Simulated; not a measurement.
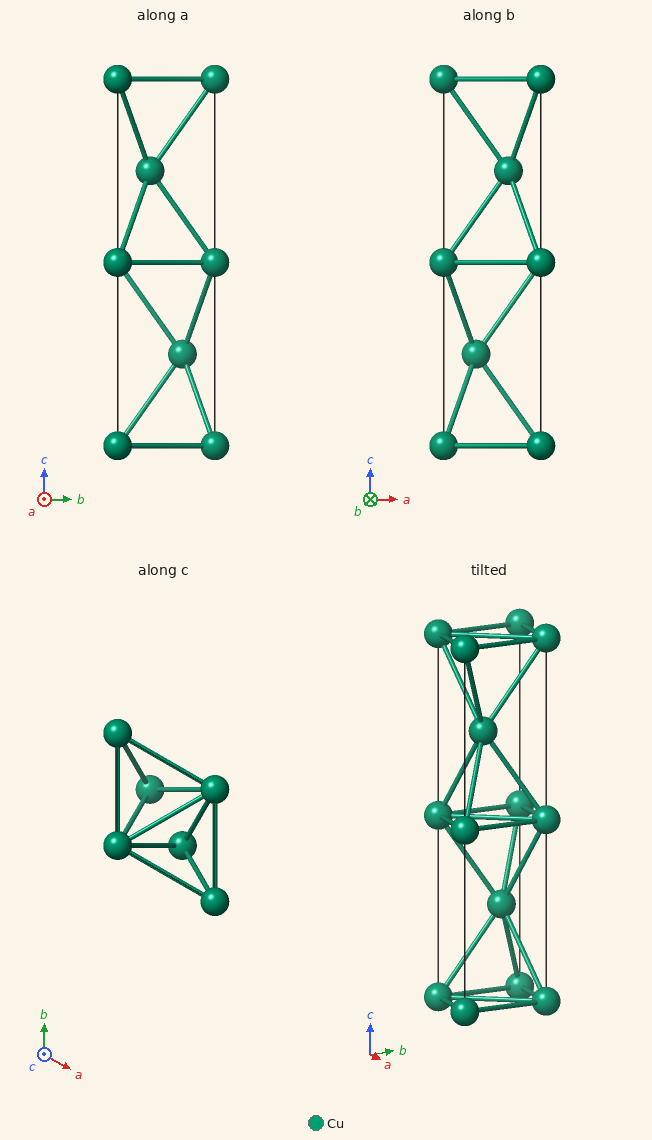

The structure above is drawn in ball-and-stick style and viewed along the a axis, along the b axis, along the c axis and slightly off an axis. Thin lines show the conventional unit cell, with boundary atoms drawn in all their periodic places.

Lattice parameters: a = 2.460 Å, b = 2.460 Å, c = 8.035 Å, α = 90.00°, β = 90.00°, γ = 120.00°. Put a along x and b in the xy plane.

### From the views, write a POSCAR file.

```
Cu
1.0
     2.460    0.000    0.000
    -1.230    2.131    0.000
     0.000    0.000    8.035
Cu
4
Direct
  0.0000 0.0000 0.0000
  0.0000 0.0000 0.5000
  0.3333 0.6667 0.2500
  0.6667 0.3333 0.7500
```

Origin of the cell: a structure type filled with this element by a generator (whether the element takes this form wasn't checked). Earlier steps of the study may have refined or changed the cell and positions. An electronic-structure calculation with the program was run on it.

At this level of theory the cell isn't at rest (compressed, at 25 GPa), so its distances can differ from those at equilibrium, the more so the softer the solid.

Run time: the PBE equation of state behind this (4 atoms in its input) needed 11 s of wall time on one thread of Intel Xeon Platinum 8259CL (Skylake/Cascade Lake). Command: `dft run input.yaml --threads 1 --pin off --max-ram 3584MiB --backend cpu --events-out ev --progress --plain --runs-dir out`. The host was shared with other jobs. The program was a development build.
